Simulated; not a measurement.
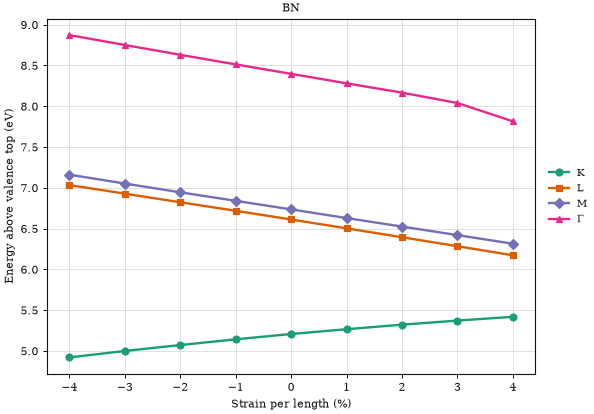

Lowest conduction level at each named k point, counted from the valence-band top at Γ. The names follow the standardised cell of this lattice; in reduced coordinates of the cell that was run, K is (0.333, 0.333, 0), L is (0.5, 0, 0.5) and M is (0.5, 0, 0).

System: wurtzite BN, space group P6_3mc, 4 atoms in the cell, relaxed with r2SCAN; unstrained, a = 2.544 Å, c = 4.208 Å (hexagonal axes). All lengths are scaled by the strain listed, and the atoms are relaxed again with r2SCAN. Points keep the names and reduced coordinates of the unstrained primitive cell. PBE, built-in PAW set, no spin polarisation, no spin-orbit coupling, 12×12×6 k mesh, 420 eV cutoff.

How does each level move from −4 % to +4 %?

Answer. K rises by 0.50 eV, L falls by 0.86 eV, M falls by 0.85 eV and Γ falls by 1.05 eV.

Which of these conduction levels is lowest, and does that change?

Answer. The lowest is the one at K, over the whole range, so among these points the gap stays indirect.

How fast do the levels move with strain?

Answer. Straight lines through the points have slopes of +62 at K, −108 at L, −106 at M and −125 at Γ (meV for each 1 % of strain). The points bend away from straight lines by up to 0.07 eV, so these are means over the range.

The values:
```csv
strain,K (eV),L (eV),M (eV),Γ (eV)
−4 %,4.92,7.03,7.16,8.87
−3 %,5.00,6.93,7.05,8.75
−2 %,5.07,6.82,6.95,8.63
−1 %,5.14,6.72,6.84,8.51
0 %,5.21,6.61,6.74,8.40
+1 %,5.27,6.50,6.63,8.28
+2 %,5.32,6.39,6.53,8.17
+3 %,5.37,6.28,6.42,8.04
+4 %,5.42,6.17,6.31,7.82
```

LDA, GGA and most meta-GGA functionals understate gaps. The usual form of BN is layered hexagonal.

Timing: 9 timed runs behind this (PBE single point; inputs of 4 atoms) needed 0.88 to 4.8 s of wall time each (median 1.2 s), on 2 to 4 threads of various AMD EPYC, Arm Neoverse and Intel Xeon processors. Launch command of the longest: `dft run input.yaml --threads 4 --pin off --max-ram 4608MiB --backend cpu --events-out ev --progress --plain --runs-dir out`. The hosts were shared with other jobs. The program was a development build.
